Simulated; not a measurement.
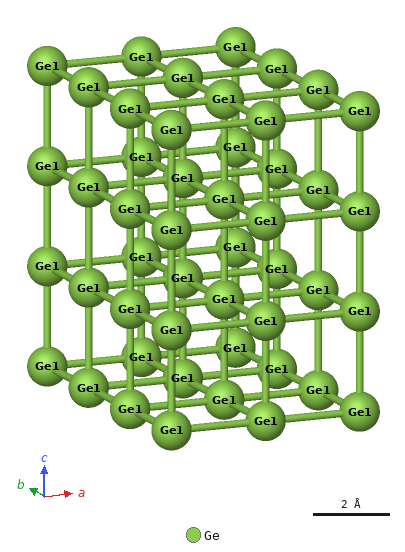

The starting point is solid Ge (a generated structure, set up in Pm-3m). The picture is a ball-and-stick view of the cell of the calculation, repeated 2 × 3 × 3 with one cell outlined, seen slightly off an axis.

Level of theory: DFT, PBE, PAW with the program's default frozen-core files, scalar-relativistic. (plane-wave cutoff 420 eV; k-point mesh 13 × 13 × 13; occupations fermi dirac; smearing width 0.05 eV; no spin polarisation)

Change: The cell is strained by +1.0 % along [1 −1 0], −1.0 % along [1 1 0], none along the third axis (volume 0.0 %), the atoms keeping their fractional coordinates. No relaxation follows.

Predict the response.

Answer. The space group (tolerance 0.01 Å) goes from Pm-3m (No. 221) to Cmmm (No. 65). The energy changes by less than 1 meV per atom. The pressure goes from 0.0 to 0.0 GPa. The principal stresses (compression positive) are 0.2 GPa along [1 1 0], −0.1 GPa along [1 −1 0], −0.2 GPa along c. All forces vanish by symmetry.

Of two timed runs behind this, the shorter took 2.9 s of wall time and the longer 3.7 s, on one thread (processor not recorded). Launch command: `dft run input.yaml --threads 1 --pin off --max-ram 2048MiB --backend cpu --events-out ev --progress --plain --runs-dir out`. The program was a development build.
